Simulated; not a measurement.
# Run report: B$_{9}$H$_{2}$SN$_{9}$, geometry relaxation (part 1 of 2)

- system: B$_{9}$H$_{2}$SN$_{9}$ (slab, 21 atoms in the cell)
- method: DFT PBEsol, scalar-relativistic, plane waves, PAW, no spin polarisation

It belongs to a series of runs on one base structure; here: end point B relaxed. Figures and captions count atoms from 1; the log counts them from 0 in places.

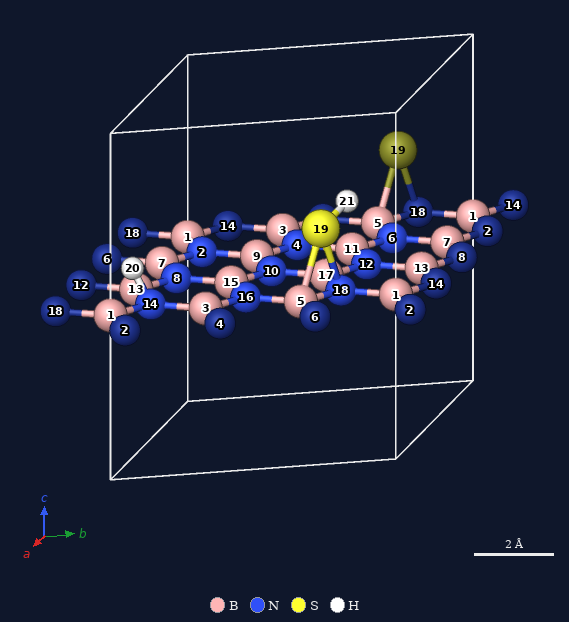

Figure 1. The input geometry (ball-and-stick view of the cell of the calculation, with the vacuum cut short, seen slightly off an axis; neighbours outside the cell are drawn fainter; atoms are numbered from 1 in the order of the input).

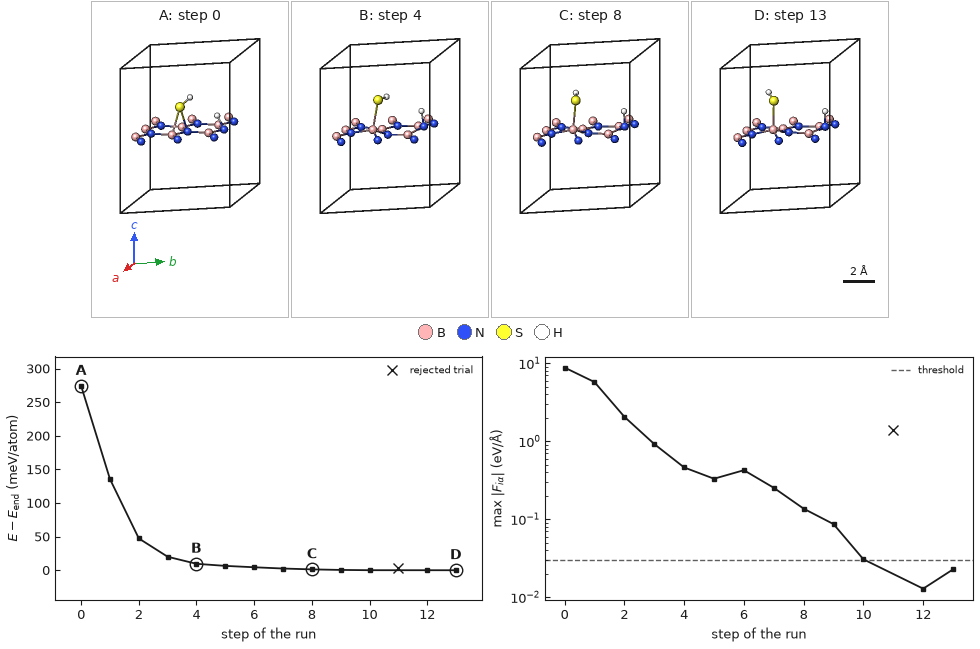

Figure 2. Frames of the relaxation (ball-and-stick view of the cell of the calculation, with the vacuum cut short (origin shifted), seen slightly off an axis) above the curves, on which the letters mark them (the first geometry is step 0 here and step 1 in the log).

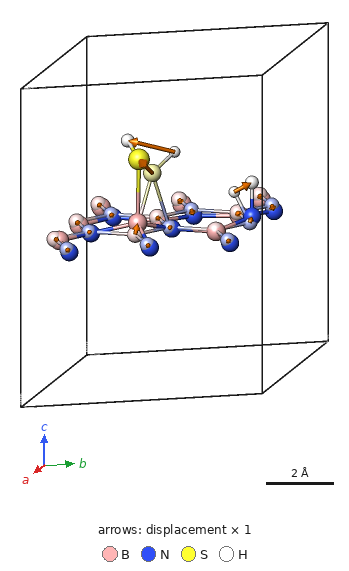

Figure 3. Start (faint) and end (solid) with the displacements as orange arrows, at true length (ball-and-stick view of the cell of the calculation, with the vacuum cut short (origin shifted), seen slightly off an axis). After 13 geometry steps the energy has fallen by 274 meV per atom. Largest force component: 8.8 eV/Å at the start, 0.023 eV/Å at the end. The line search rejected the trial step at point 11 (counted from 0) and went back. H21 moves most: 1.56 Å. By element the largest moves are H 1.56 Å, S 0.93 Å, B 0.36 Å, N 0.22 Å. The cell doesn't change. Among the contacts that change: N18–S19 1.931 → 2.871 Å, B13–N14 1.449 → 1.535 Å, B5–S19 1.931 → 2.007 Å, B5–N16 1.449 → 1.524 Å. Near contacts open: N18–S19 (1.93 → 2.87 Å). Among the angles that change: N18–B5–S19 68.0° → 108.0°, B5–S19–H21 128.0° → 97.9°, B13–N14–H20 76.6° → 100.0°. (Atoms are counted from 1 in the order of the input.)

The input and output of the run follow.

Input:
```yaml
crystal:
  lattice:
    - [7.53, 0.0, 0.0]
    - [-3.765, 6.521171, 0.0]
    - [0.0, 0.0, 11.0]
  atoms:
    - { symbol: B, position: [0.0, 0.0, 0.09090909] }
    - { symbol: "N", position: [0.22222222, 0.11111112, 0.09090909] }
    - { symbol: B, position: [1.0e-08, 0.33333335, 0.09090909] }
    - { symbol: "N", position: [0.22222223, 0.44444446, 0.09090909] }
    - { symbol: B, position: [1.0e-08, 0.6666667, 0.09090909] }
    - { symbol: "N", position: [0.22222224, 0.77777781, 0.09090909] }
    - { symbol: B, position: [0.33333333, 0.0, 0.09090909] }
    - { symbol: "N", position: [0.55555556, 0.11111112, 0.09090909] }
    - { symbol: B, position: [0.33333334, 0.33333335, 0.09090909] }
    - { symbol: "N", position: [0.55555557, 0.44444446, 0.09090909] }
    - { symbol: B, position: [0.33333335, 0.6666667, 0.09090909] }
    - { symbol: "N", position: [0.55555557, 0.77777781, 0.09090909] }
    - { symbol: B, position: [0.66666667, 0.0, 0.09090909] }
    - { symbol: "N", position: [0.88888889, 0.11111112, 0.09090909] }
    - { symbol: B, position: [0.66666667, 0.33333335, 0.09090909] }
    - { symbol: "N", position: [0.8888889, 0.44444446, 0.09090909] }
    - { symbol: B, position: [0.66666668, 0.6666667, 0.09090909] }
    - { symbol: "N", position: [0.88888891, 0.77777781, 0.09090909] }
    - { symbol: S, position: [0.94444446, 0.72222225, 0.25363636] }
    - { symbol: H, position: [0.85185187, 1.03703708, 0.17454545] }
    - { symbol: H, position: [0.80133201, 0.7752401, 0.29] }
basis:
  ecutwfc: 420.0
kpoints:
  mp_grid: { grid: [2, 2, 1] }
hamiltonian:
  xc: pbesol
scf:
  occupations: { method: fermi_dirac, width: 0.02 }
  lower_state_search: "off"
relax:
  f_tol: 0.03
  max_steps: 60
  adjacent_minimum: "off"
```

Launched with:
```bash
dft run input.yaml --threads 1 --pin off --max-ram 3072MiB --backend cpu --events-out ev --progress --plain --runs-dir out
```

The program's output:
```
Engine: dft, aarch64-unknown-linux-gnu
Pseudopotentials: kind: paw
Pseudopotential: B, paw, valence charge 3, recommended cutoff 420 eV (normal), B.paw
Pseudopotential: N, paw, valence charge 5, recommended cutoff 420 eV (normal), N.paw
Pseudopotential: S, paw, valence charge 6, recommended cutoff 420 eV (normal), S.paw
Pseudopotential: H, paw, valence charge 1, recommended cutoff 420 eV (normal), H.paw
Functional definition: PBEsol
  exchange = pbesol_x
  correlation = pbesol_c
Crystal: 21 atoms, lattice volume = 540.149 Å³
Basis set: ecut = 420 eV, 10609 PW (Γ), exchange–correlation on 108×108×150 points (8 copies of the dense FFT grid, shifted against one another)
Bands: 61, of which v1, the nominal top of the filled ones, is band 40 counted from 1 (39 counted from 0)
Symmetry: 1 space group operations
Space group: P1 (ITA 1), of the structure as read, at distance tolerance 8.1e-5 Å
k-points: 4
Non-local potential: B, projectors of the file, l = 0: 2, l = 1: 2, l = 2: 1
Non-local potential: N, projectors of the file, l = 0: 2, l = 1: 2, l = 2: 1
Non-local potential: S, projectors of the file, l = 0: 2, l = 1: 2, l = 2: 2
Non-local potential: H, projectors of the file, l = 0: 2, l = 1: 1
PAW form: soft (Blöchl's): semilocal exchange-correlation on the pseudo side does not see the compensation charge
PAW frozen core: B, regenerated for the run's functional, and the local potential with it (the file was generated under x = pbe(κ = 0.804, μ = 0.2195149727645171), c = pbe(β = 0.06672455060314922))
PAW frozen core: N, regenerated for the run's functional, and the local potential with it (the file was generated under x = pbe(κ = 0.804, μ = 0.2195149727645171), c = pbe(β = 0.06672455060314922))
PAW frozen core: S, regenerated for the run's functional, and the local potential with it (the file was generated under x = pbe(κ = 0.804, μ = 0.2195149727645171), c = pbe(β = 0.06672455060314922))
PAW one-centre angular grid: B, 110 points (default); XC on 64 Gauss nodes
PAW one-centre angular grid: N, 110 points (default); XC on 64 Gauss nodes
PAW one-centre angular grid: S, 110 points (default); XC on 64 Gauss nodes
PAW one-centre angular grid: H, 110 points (default); XC on 64 Gauss nodes
Initial density: superposition of atomic densities (neutral atoms: chi_scale 0, normalization atom), corrected by the library's trained network
Initial wavefunctions: pseudopotential atomic-orbital guess
Functional: x = pbesol(κ = 0.804, μ = 0.12345679012345678), c = pbesol(β = 0.046)
SCF iter   1: F=—  HF=-5713.422999 eV  |F-HF|=—  |Δ(HF+E_count)|=         —  Δρ=1.62e-2  dr2=3.16e0  ethr=1.77e-3  ⟨swp⟩=10.2  Hψ=1578  notcnv=0  defer=38
preconditioner: auto → Resta (q_TF=auto, 1.985 Å⁻¹)  ε∞=2.0  [insulator: Δε(μ)=1.480 eV  Ē_g=14.158 eV  σ=0.020 eV  W_gap=1.00  n_scr=72 (ndim 8)  ℏωp=14.3 eV  f_vac=0.609  D(μ)=0.00/eV (n_scr^D=0)  ε∞_Penn≈2.0  vacuum switching on, ρ_ref=1.5e-2 e/Å³]
SCF iter   2: F=—  HF=-5712.727650 eV  |F-HF|=—  |Δ(HF+E_count)|=   6.95e-1  Δρ=9.21e-3  dr2=6.80e-1  ethr=1.77e-3  ⟨swp⟩=3.0  Hψ=460  notcnv=0  defer=58
SCF iter   3: F=—  HF=-5712.625592 eV  |F-HF|=—  |Δ(HF+E_count)|=   1.02e-1  Δρ=3.54e-3  dr2=9.31e-2  ethr=8.50e-4  ⟨swp⟩=2.5  Hψ=408  notcnv=0  defer=55
SCF iter   4: F=—  HF=-5712.611953 eV  |F-HF|=—  |Δ(HF+E_count)|=   1.36e-2  Δρ=1.45e-3  dr2=1.27e-2  ethr=1.16e-4  ⟨swp⟩=3.0  Hψ=355  notcnv=0  defer=55
SCF iter   5: F=—  HF=-5712.610846 eV  |F-HF|=—  |Δ(HF+E_count)|=   1.11e-3  Δρ=4.67e-4  dr2=1.63e-3  ethr=1.59e-5  ⟨swp⟩=2.8  Hψ=364  notcnv=0  defer=55
SCF iter   6: F=—  HF=-5712.611002 eV  |F-HF|=—  |Δ(HF+E_count)|=   1.56e-4  Δρ=1.33e-4  dr2=1.11e-4  ethr=2.04e-6  ⟨swp⟩=3.0  Hψ=347  notcnv=0  defer=55
SCF iter   7: F=-5712.611039 eV  HF=-5712.611039 eV  |F-HF|=2.60e-7  |Δ(HF+E_count)|=   3.73e-5  Δρ=4.39e-5  dr2=1.28e-5  ethr=2.81e-8  ⟨swp⟩=3.0  Hψ=978  notcnv=0
SCF 1 converged in 7 iterations: F = -5712.611039 eV  dr2 = 1.28e-5
  greatest PAW one-centre occupation: 0.866 electrons in one spin orbital (limit 2), on the S atom at site 18 (counted from 0), in its partial waves of l = 0
relax step   1: F+E_penalty+E_count = -5712.61103886 eV  Δ(F+E_penalty+E_count) = +0.000e0 eV  max|allowed force component| = 8.837e0 eV/Å  Δτ_max = 0.0000 Å  (7 SCF iters, dr2 threshold 2.25e-5 eV, accepted)
Initial density: handed on by an earlier stage of this run
Initial wavefunctions: those handed on with the density
iter 1 solved again at ethr=3.88e-4 eV; its pass at ethr=3.10e-3 eV (dr2=3.10e-1 eV) is discarded
SCF iter   1: F=—  HF=-5715.590397 eV  |F-HF|=—  |Δ(HF+E_count)|=         —  Δρ=8.32e-3  dr2=3.11e-1  ethr=3.88e-4  ⟨swp⟩=1.5  Hψ=1158  notcnv=0  defer=43
preconditioner: auto → Resta (q_TF=auto, 1.985 Å⁻¹)  ε∞=2.0  [insulator: Δε(μ)=1.827 eV  Ē_g=14.302 eV  σ=0.020 eV  W_gap=1.00  n_scr=72 (ndim 8)  ℏωp=14.3 eV  f_vac=0.603  D(μ)=0.00/eV (n_scr^D=0)  ε∞_Penn≈2.0  vacuum switching on, ρ_ref=1.5e-2 e/Å³]
SCF iter   2: F=—  HF=-5715.526389 eV  |F-HF|=—  |Δ(HF+E_count)|=   6.40e-2  Δρ=3.92e-3  dr2=4.80e-2  ethr=3.88e-4  ⟨swp⟩=2.5  Hψ=343  notcnv=0  defer=43
SCF iter   3: F=—  HF=-5715.522211 eV  |F-HF|=—  |Δ(HF+E_count)|=   4.18e-3  Δρ=1.74e-3  dr2=1.26e-2  ethr=6.00e-5  ⟨swp⟩=2.5  Hψ=435  notcnv=0  defer=59
SCF iter   4: F=—  HF=-5715.521823 eV  |F-HF|=—  |Δ(HF+E_count)|=   3.88e-4  Δρ=4.01e-4  dr2=6.97e-4  ethr=1.57e-5  ⟨swp⟩=2.0  Hψ=334  notcnv=0  defer=59
SCF iter   5: F=—  HF=-5715.521947 eV  |F-HF|=—  |Δ(HF+E_count)|=   1.24e-4  Δρ=1.15e-4  dr2=6.91e-5  ethr=8.71e-7  ⟨swp⟩=2.0  Hψ=321  notcnv=0  defer=59
SCF iter   6: F=-5715.521961 eV  HF=-5715.521962 eV  |F-HF|=1.14e-6  |Δ(HF+E_count)|=   1.57e-5  Δρ=4.20e-5  dr2=9.30e-6  ethr=8.64e-8  ⟨swp⟩=4.0  Hψ=740  notcnv=0
SCF 2 converged in 6 iterations: F = -5715.521961 eV  dr2 = 9.30e-6
  greatest PAW one-centre occupation: 0.858 electrons in one spin orbital (limit 2), on the S atom at site 18 (counted from 0), in its partial waves of l = 0
relax step   2: F+E_penalty+E_count = -5715.52196117 eV  Δ(F+E_penalty+E_count) = -2.911e0 eV  max|allowed force component| = 5.758e0 eV/Å  Δτ_max = 0.1977 Å  (6 SCF iters, dr2 threshold 1.00e-4 eV, accepted)
iter 1 solved again at ethr=3.62e-4 eV; its pass at ethr=3.10e-3 eV (dr2=2.90e-1 eV) is discarded
SCF iter   1: F=—  HF=-5717.463220 eV  |F-HF|=—  |Δ(HF+E_count)|=         —  Δρ=8.43e-3  dr2=2.95e-1  ethr=3.62e-4  ⟨swp⟩=1.2  Hψ=956  notcnv=0  defer=62
preconditioner: auto → Resta (q_TF=auto, 1.985 Å⁻¹)  ε∞=2.0  [insulator: Δε(μ)=2.640 eV  Ē_g=14.240 eV  σ=0.020 eV  W_gap=1.00  n_scr=72 (ndim 8)  ℏωp=14.3 eV  f_vac=0.599  D(μ)=0.00/eV (n_scr^D=0)  ε∞_Penn≈2.0  vacuum switching on, ρ_ref=1.5e-2 e/Å³]
SCF iter   2: F=—  HF=-5717.380937 eV  |F-HF|=—  |Δ(HF+E_count)|=   8.23e-2  Δρ=3.54e-3  dr2=3.78e-2  ethr=3.62e-4  ⟨swp⟩=2.8  Hψ=340  notcnv=0  defer=62
SCF iter   3: F=—  HF=-5717.375065 eV  |F-HF|=—  |Δ(HF+E_count)|=   5.87e-3  Δρ=1.43e-3  dr2=7.68e-3  ethr=4.73e-5  ⟨swp⟩=2.5  Hψ=396  notcnv=0  defer=64
[...]
  greatest PAW one-centre occupation: 0.855 electrons in one spin orbital (limit 2), on the S atom at site 18 (counted from 0), in its partial waves of l = 0
relax step   3: F+E_penalty+E_count = -5717.37442486 eV  Δ(F+E_penalty+E_count) = -1.852e0 eV  max|allowed force component| = 2.066e0 eV/Å  Δτ_max = 0.1948 Å  (5 SCF iters, dr2 threshold 1.00e-4 eV, accepted)
preconditioner: auto → Resta (q_TF=auto, 1.985 Å⁻¹)  ε∞=2.0  [insulator: Δε(μ)=2.860 eV  Ē_g=14.205 eV  σ=0.020 eV  W_gap=1.00  n_scr=72 (ndim 8)  ℏωp=14.3 eV  f_vac=0.599  D(μ)=0.00/eV (n_scr^D=0)  ε∞_Penn≈2.0  vacuum switching on, ρ_ref=1.5e-2 e/Å³]
  greatest PAW one-centre occupation: 0.857 electrons in one spin orbital (limit 2), on the S atom at site 18 (counted from 0), in its partial waves of l = 0
relax step   4: F+E_penalty+E_count = -5717.94674066 eV  Δ(F+E_penalty+E_count) = -5.723e-1 eV  max|allowed force component| = 9.226e-1 eV/Å  Δτ_max = 0.2000 Å  (6 SCF iters, dr2 threshold 1.00e-4 eV, accepted)
preconditioner: auto → Resta (q_TF=auto, 1.985 Å⁻¹)  ε∞=2.0  [insulator: Δε(μ)=2.842 eV  Ē_g=14.124 eV  σ=0.020 eV  W_gap=1.00  n_scr=72 (ndim 8)  ℏωp=14.3 eV  f_vac=0.595  D(μ)=0.00/eV (n_scr^D=0)  ε∞_Penn≈2.0  vacuum switching on, ρ_ref=1.4e-2 e/Å³]
  greatest PAW one-centre occupation: 0.856 electrons in one spin orbital (limit 2), on the S atom at site 18 (counted from 0), in its partial waves of l = 0
relax step   5: F+E_penalty+E_count = -5718.16690043 eV  Δ(F+E_penalty+E_count) = -2.202e-1 eV  max|allowed force component| = 4.621e-1 eV/Å  Δτ_max = 0.1962 Å  (5 SCF iters, dr2 threshold 1.00e-4 eV, accepted)
preconditioner: auto → Resta (q_TF=auto, 1.985 Å⁻¹)  ε∞=2.0  [insulator: Δε(μ)=2.853 eV  Ē_g=14.112 eV  σ=0.020 eV  W_gap=1.00  n_scr=72 (ndim 8)  ℏωp=14.3 eV  f_vac=0.595  D(μ)=0.00/eV (n_scr^D=0)  ε∞_Penn≈2.0  vacuum switching on, ρ_ref=1.4e-2 e/Å³]
relax step   6: F+E_penalty+E_count = -5718.23182111 eV  Δ(F+E_penalty+E_count) = -6.492e-2 eV  max|allowed force component| = 3.310e-1 eV/Å  Δτ_max = 0.1949 Å  (5 SCF iters, dr2 threshold 4.26e-5 eV, accepted)
preconditioner: auto → Resta (q_TF=auto, 1.985 Å⁻¹)  ε∞=2.0  [insulator: Δε(μ)=2.825 eV  Ē_g=14.117 eV  σ=0.020 eV  W_gap=1.00  n_scr=72 (ndim 8)  ℏωp=14.3 eV  f_vac=0.595  D(μ)=0.00/eV (n_scr^D=0)  ε∞_Penn≈2.0  vacuum switching on, ρ_ref=1.4e-2 e/Å³]
relax step   7: F+E_penalty+E_count = -5718.27494763 eV  Δ(F+E_penalty+E_count) = -4.313e-2 eV  max|allowed force component| = 4.257e-1 eV/Å  Δτ_max = 0.1950 Å  (5 SCF iters, dr2 threshold 2.75e-5 eV, accepted)
preconditioner: auto → Resta (q_TF=auto, 1.985 Å⁻¹)  ε∞=2.0  [insulator: Δε(μ)=2.839 eV  Ē_g=14.133 eV  σ=0.020 eV  W_gap=1.00  n_scr=72 (ndim 8)  ℏωp=14.3 eV  f_vac=0.595  D(μ)=0.00/eV (n_scr^D=0)  ε∞_Penn≈2.0  vacuum switching on, ρ_ref=1.4e-2 e/Å³]
relax step   8: F+E_penalty+E_count = -5718.31453529 eV  Δ(F+E_penalty+E_count) = -3.959e-2 eV  max|allowed force component| = 2.532e-1 eV/Å  Δτ_max = 0.2000 Å  (5 SCF iters, dr2 threshold 9.29e-5 eV, accepted)
preconditioner: auto → Resta (q_TF=auto, 1.985 Å⁻¹)  ε∞=2.0  [insulator: Δε(μ)=2.826 eV  Ē_g=14.131 eV  σ=0.020 eV  W_gap=1.00  n_scr=72 (ndim 8)  ℏωp=14.3 eV  f_vac=0.595  D(μ)=0.00/eV (n_scr^D=0)  ε∞_Penn≈2.0  vacuum switching on, ρ_ref=1.4e-2 e/Å³]
relax step   9: F+E_penalty+E_count = -5718.34117577 eV  Δ(F+E_penalty+E_count) = -2.664e-2 eV  max|allowed force component| = 1.366e-1 eV/Å  Δτ_max = 0.2000 Å  (5 SCF iters, dr2 threshold 2.27e-5 eV, accepted)
preconditioner: auto → Resta (q_TF=auto, 1.985 Å⁻¹)  ε∞=2.0  [insulator: Δε(μ)=2.833 eV  Ē_g=14.131 eV  σ=0.020 eV  W_gap=1.00  n_scr=72 (ndim 8)  ℏωp=14.3 eV  f_vac=0.595  D(μ)=0.00/eV (n_scr^D=0)  ε∞_Penn≈2.0  vacuum switching on, ρ_ref=1.4e-2 e/Å³]
relax step  10: F+E_penalty+E_count = -5718.35842857 eV  Δ(F+E_penalty+E_count) = -1.725e-2 eV  max|allowed force component| = 8.657e-2 eV/Å  Δτ_max = 0.2000 Å  (5 SCF iters, dr2 threshold 5.44e-6 eV, accepted)
preconditioner: auto → Resta (q_TF=auto, 1.985 Å⁻¹)  ε∞=2.0  [insulator: Δε(μ)=2.835 eV  Ē_g=14.130 eV  σ=0.020 eV  W_gap=1.00  n_scr=72 (ndim 8)  ℏωp=14.3 eV  f_vac=0.595  D(μ)=0.00/eV (n_scr^D=0)  ε∞_Penn≈2.0  vacuum switching on, ρ_ref=1.4e-2 e/Å³]
relax step  11: F+E_penalty+E_count = -5718.36669724 eV  Δ(F+E_penalty+E_count) = -8.269e-3 eV  max|allowed force component| = 3.059e-2 eV/Å  Δτ_max = 0.1946 Å  (6 SCF iters, dr2 threshold 2.18e-6 eV, accepted)
preconditioner: auto → Resta (q_TF=auto, 1.985 Å⁻¹)  ε∞=2.0  [insulator: Δε(μ)=2.874 eV  Ē_g=14.136 eV  σ=0.020 eV  W_gap=1.00  n_scr=72 (ndim 8)  ℏωp=14.3 eV  f_vac=0.595  D(μ)=0.00/eV (n_scr^D=0)  ε∞_Penn≈2.0  vacuum switching on, ρ_ref=1.4e-2 e/Å³]
relax step  12: F+E_penalty+E_count = -5718.28363488 eV  Δ(F+E_penalty+E_count) = +8.306e-2 eV  max|allowed force component| = 1.396e0 eV/Å  Δτ_max = 0.0592 Å  (7 SCF iters, rejected (line search))
preconditioner: auto → Resta (q_TF=auto, 1.985 Å⁻¹)  ε∞=2.0  [insulator: Δε(μ)=2.836 eV  Ē_g=14.119 eV  σ=0.020 eV  W_gap=1.00  n_scr=72 (ndim 8)  ℏωp=14.3 eV  f_vac=0.594  D(μ)=0.00/eV (n_scr^D=0)  ε∞_Penn≈2.0  vacuum switching on, ρ_ref=1.4e-2 e/Å³]
relax step  13: F+E_penalty+E_count = -5718.36736229 eV  Δ(F+E_penalty+E_count) = -6.650e-4 eV  max|allowed force component| = 1.286e-2 eV/Å  Δτ_max = 0.0296 Å  (7 SCF iters, accepted)
preconditioner: auto → Resta (q_TF=auto, 1.985 Å⁻¹)  ε∞=2.0  [insulator: Δε(μ)=2.826 eV  Ē_g=14.129 eV  σ=0.020 eV  W_gap=1.00  n_scr=72 (ndim 8)  ℏωp=14.3 eV  f_vac=0.594  D(μ)=0.00/eV (n_scr^D=0)  ε∞_Penn≈2.0  vacuum switching on, ρ_ref=1.4e-2 e/Å³]
relax step  14: F+E_penalty+E_count = -5718.36796330 eV  Δ(F+E_penalty+E_count) = -6.010e-4 eV  max|allowed force component| = 2.274e-2 eV/Å  Δτ_max = 0.0818 Å  (7 SCF iters, accepted)
Free energy (F): -5718.367963 eV
Harris-Foulkes:  -5718.367963 eV  (|F-HF|=4.79e-9)
Internal energy: -5718.367963 eV  (E = F + TS)
E sigma→0 (E₀):  -5718.367963 eV
Fermi energy:    0.040355 eV
--- Per-component energies (eV) ---
  E_band       = -757.130319
  E_kinetic    = 1776.268462
  E_local      = -15360.253055  (includes V_loc(G=0)·N_el)
[...]
  E_nonlocal   = 552.931941
  E_hartree    = 6808.627906
  E_xc         = -932.895166
  E_vxc        = -1130.741397  (∫ρ·V_xc dr)
  E_paw        = -2375.151266  (= ΣΔE_a)
  E_vpaw       = -212.589662  (= ΣTr[D̂ρ^β])
  E_aug_tail   = -0.001496  (compensation charges beyond the density's cutoff)
  E_ewald      = 3811.657473
  E_core_change = 0.447237  (= ΣΔE_core)
  E_smearing   = -0.000000  (= −TS)
  E_closure    = -0.000000  (closes the sum)
  Σ components = -5718.367963   (vs F -5718.367963, Δ=0.00e0)
```

The PBEsol relaxation behind this (21 atoms in its input) took 1.7 min (wall time) on one thread of Arm Neoverse V1, with a peak memory of 0.65 GiB. The host was shared, and the program was a development build.
